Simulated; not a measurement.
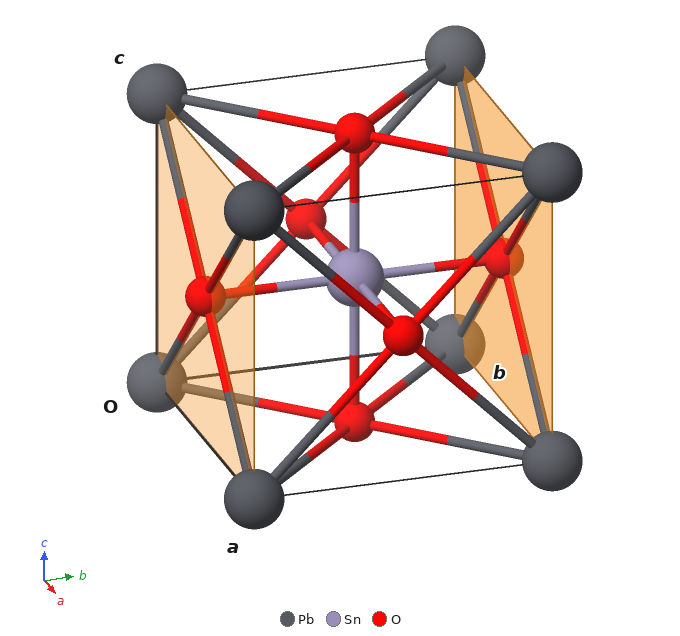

Every member of one family of equally spaced planes, hx + ky + lz = a whole number, that cuts the unit cell is shaded (one member passes through the origin O). Crystal: SnPbO₃, the end point of a relaxation with DFT, r2SCAN, plane waves, PAW; the starting structure was generated, so it need not be a known form of this composition. The drawing is computed from the coordinates (standard cell, symmetry found to 0.002 Å).

a = 4.076 Å, b = 4.076 Å, c = 4.076 Å, α = 90.00°, β = 90.00°, γ = 90.00°.

Index the planes.

(0 1 0); the opposite sign names the same planes. The member next to the origin meets the axes a never, b at 1, c never.

What is the spacing?

d = 4.076 Å.

Which atoms of the cell lie in these planes (within 0.03 Å)?

The Pb atom, 1 of the 3 O.

Timing: the r2SCAN relaxation behind this (5 atoms in its input) took 17 s (wall time) on 2 threads of AMD EPYC 7R13 (Zen 3), with a peak memory of 0.56 GiB. The host was shared with other jobs. The program was a development build.
